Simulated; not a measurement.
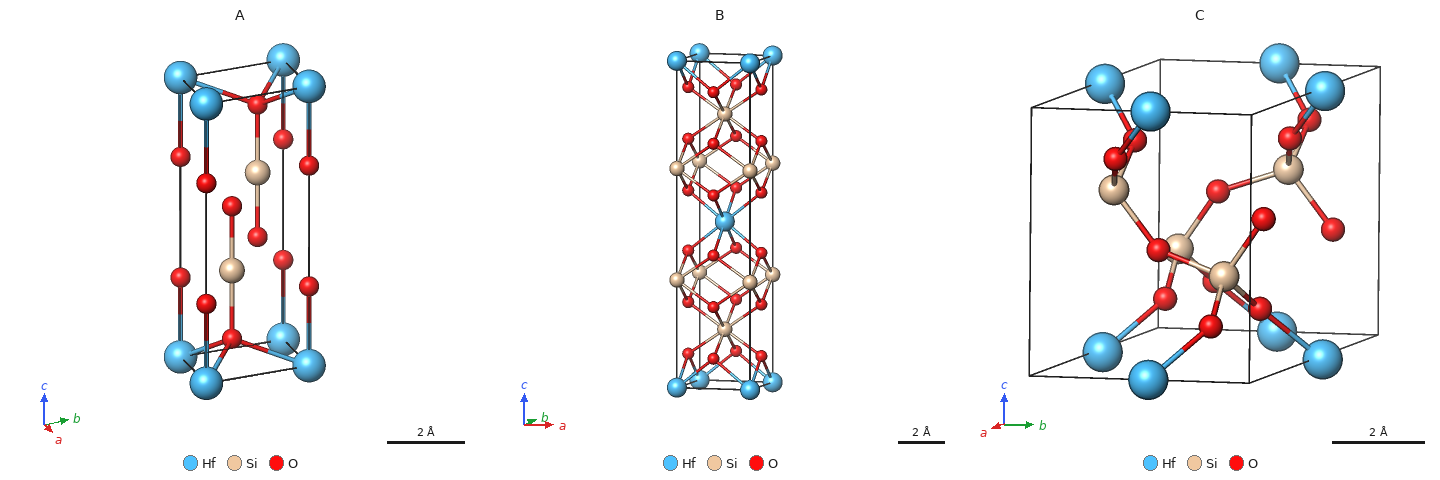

Three structures of HfSi₂O₆, each relaxed to rest (conventional cells in solid outline, small ones repeated, each panel with its own scale). Method: DFT PBE, scalar-relativistic, plane waves, PAW, without spin polarisation.

What are the structures shown?

Answer. A: 9 atoms a cell on a primitive hexagonal lattice, P-3m1; B: 18 atoms a cell on a body-centred tetragonal lattice, I4/mmm; C: 18 atoms a cell on a base-centred monoclinic lattice, C2.

Which of these is lowest in energy, and how far above it do the others lie?

Answer. C, then A (+839 meV/atom) and B (+946 meV/atom), energies at zero smearing.

Collect the results in a table.

Answer.
| panel | structure | E − E(lowest) (meV/atom) | volume (Å³/atom) | gap (eV) |
| --- | --- | --- | --- | --- |
| C | C2 | 0 | 16.2 | 5.03 |
| A | P-3m1 | 839 | 9.1 | 1.90 |
| B | I4/mmm | 946 | 9.1 | 0.38 |

Some of these may be structure types tried for this composition rather than known phases, and the most stable form need not be among them. Gaps are taken on the k-mesh, the band path or extra points of each run.

Time and hardware: 3 timed runs behind this (PBE cell relaxation; inputs of 9 atoms) took 67 s to 3.3 min of wall time each, on one thread of Intel Xeon at 2.7 GHz. Launch command: `dft run input.yaml --threads 1 --pin off --max-ram 2560MiB --backend cpu --events-out ev --progress --plain --runs-dir out`. The hosts were shared with other jobs. The program was a development build.
